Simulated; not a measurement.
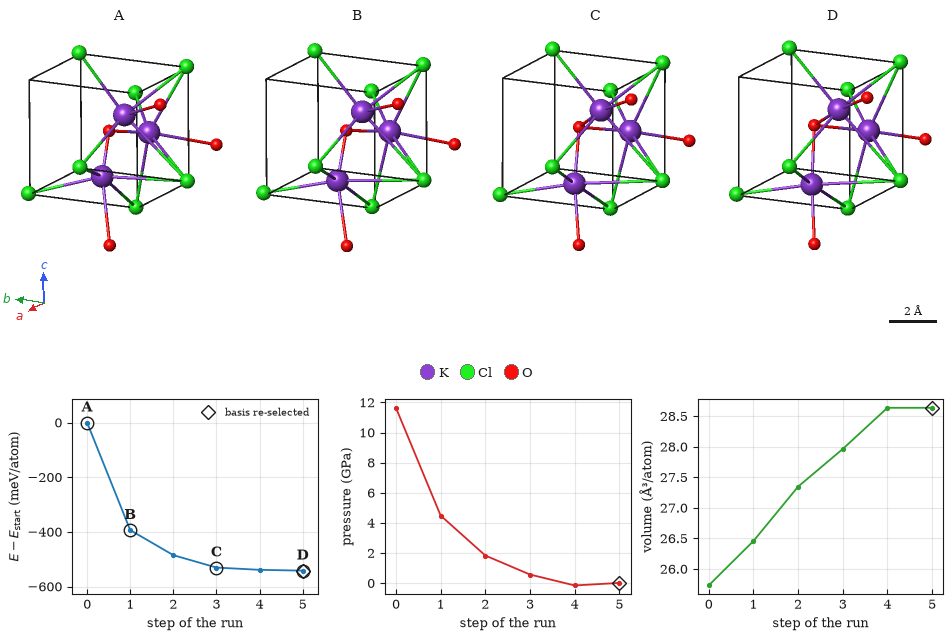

Frames of a relaxation of crystalline K₃ClO (built on the KIO3 type) (coarse preliminary run), marked on the history of the run. Style: ball-and-stick. Shown: the cell of the calculation, from a free direction.

Case: KIO3 type (R3m, No. 160).

Theory: DFT PBE, scalar-relativistic, plane waves, PAW. Set-up: plane-wave cutoff 420 eV; k-point mesh 3 × 3 × 3; occupations gaussian; smearing width 0.1 eV; no spin polarisation; cell and atoms relaxed; force threshold 0.04 eV/Å; at most 70 steps.

What happens along the run?

The energy falls by 542 meV per atom in 4 accepted moves (5 points after the start). The largest force component goes from 5.4 to 0.038 eV/Å. The pressure goes from 11.64 to 0.01 GPa. The SCF was repeated once at an unchanged geometry on a basis and grid sized afresh for the cell, which shifted the energy by 3.0 meV per atom at most. The O atom moves most relative to the cell: 0.36 Å along [1 1 1]. By element the largest moves are O 0.36 Å, K 0.35 Å, Cl 0.04 Å. The drawn cell changes as follows: a = b = c 5.049 → 5.232 Å (+3.6 %), α 89.2° → 89.6°, β 89.2° → 89.6°, γ 89.2° → 89.6°; the volume changes by +11.3 %. Among the contacts that change: K–K 3.099 → 3.778 Å, K–O 2.002 → 2.600 Å, K–O 3.088 → 2.637 Å, K–K 3.992 → 3.598 Å. Bond angles that change, for instance: Cl–K–O 106.5° → 94.6°, K–O–K 165.0° → 175.0°, O–K–O 165.0° → 175.0°. The space group stays R3m (No. 160). From step 0 to 1: K atoms move most (0.20 Å), volume +2.8 %, energy −393 meV per atom. From step 1 to 3: the O atom moves most (0.25 Å), volume +5.7 %, energy −137 meV per atom. From step 3 to 5: the O atom moves most (0.10 Å), volume +2.4 %, energy −11.3 meV per atom.

Run time: the PBE cell relaxation behind this (5 atoms in its input) took 14 s of wall time on one thread of Arm Neoverse V2, with a peak memory of 0.32 GiB. Launch command: `dft run input.yaml --threads 1 --pin off --max-ram 2560MiB --backend cpu --events-out ev --progress --plain --runs-dir out`. The host was shared, so the time is rough. The program was a development build.
